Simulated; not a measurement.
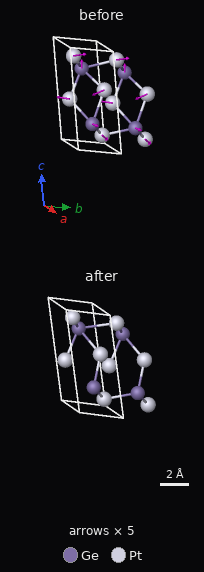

The structure of crystalline GePt2 (a generated structure, set up in P1) (coarse preliminary run) before (top) and after (bottom) a relaxation, at one scale. The purple arrows give the displacements (the part carried along by the change of the cell is left out), magnified 5 times.

A ball-and-stick model of the cell of the calculation, reduced to other axes, repeated 1 × 2 × 1 with one cell outlined, seen slightly off an axis. Lengths and directions refer to the drawn axes.

All numbers below come from DFT PBE, scalar-relativistic, plane waves, PAW.

Input
```yaml
crystal:
  lattice:
    - [-2.301592262, 1.3750173072, 2.6511106052]
    - [0.0443406717, -2.7538184213, 2.6929373221]
    - [4.6650752677, 2.6833668569, 5.3924651899]
  atoms:
    - { symbol: Ge, position: [0.4820805333, 0.5094056597, 0.2612701388] }
    - { symbol: Ge, position: [0.5179845151, 0.481756881, 0.7570890508] }
    - { symbol: Pt, position: [0.8166779737, 0.8051147939, 0.405671235] }
    - { symbol: Pt, position: [0.7747509132, 0.8365916961, 0.8934182787] }
    - { symbol: Pt, position: [0.1929499176, 0.1772504665, 0.1047461603] }
    - { symbol: Pt, position: [0.2155561471, 0.1898805029, 0.5778051365] }
basis:
  ecutwfc: 420
kpoints:
  mp_grid: { grid: [6, 6, 4] }
hamiltonian:
  xc: pbe
scf:
  occupations: { method: gaussian, width: 0.2 }
  lower_state_search: "off"
output:
  forces: true
  stress: true
  eigenvalues: true
relax:
  adjacent_minimum: "off"
  f_tol: 0.025
  max_steps: 60
  cell: { stress_tol: 0.25 }
```

Run as
```bash
dft run input.yaml --threads 1 --pin off --max-ram 2560MiB --backend cpu --events-out ev --progress --plain --runs-dir out
```

Question: Summarise the run.

Answer: The run was cut off at its time limit before it had confirmed the relaxation, so the last structure need not be the relaxed one. The largest move relative to the cell is that of Pt5, 0.25 Å roughly along [3 2 1]. By element the largest moves are Pt 0.25 Å, Ge 0.14 Å. The drawn cell changes as follows: a 3.770 → 3.755 Å (−0.4 %), b 3.852 → 3.882 Å (+0.8 %), c 7.600 → 7.678 Å (+1.0 %), α 98.0° → 101.5°, β 104.1° → 108.1°, γ 102.9° → 99.1°; the volume changes by −0.9 %. Among the contacts that change: Ge2–Pt6 2.771 → 3.199 Å, Ge2–Pt6 (another image) 2.852 → 2.572 Å, Ge1–Pt3 2.800 → 3.040 Å, Pt4–Pt5 2.667 → 2.887 Å. Among the angles between lasting bonds that change: Ge1–Pt3–Ge2 116.6° → 131.0°, Ge1–Pt5–Ge2 119.6° → 108.9°, Ge2–Pt6–Ge2 90.6° → 99.7°. The space group stays P1 (No. 1). Over 2 geometry steps the energy falls by 98.3 meV per atom. The largest force component goes from 1.1 to 0.38 eV/Å. The pressure goes from 0.90 to −1.28 GPa. The run took 2.5 min on 1 thread of Intel(R) Xeon(R) Processor @ 2.70GHz (shared host), peak memory 0.61 GiB.
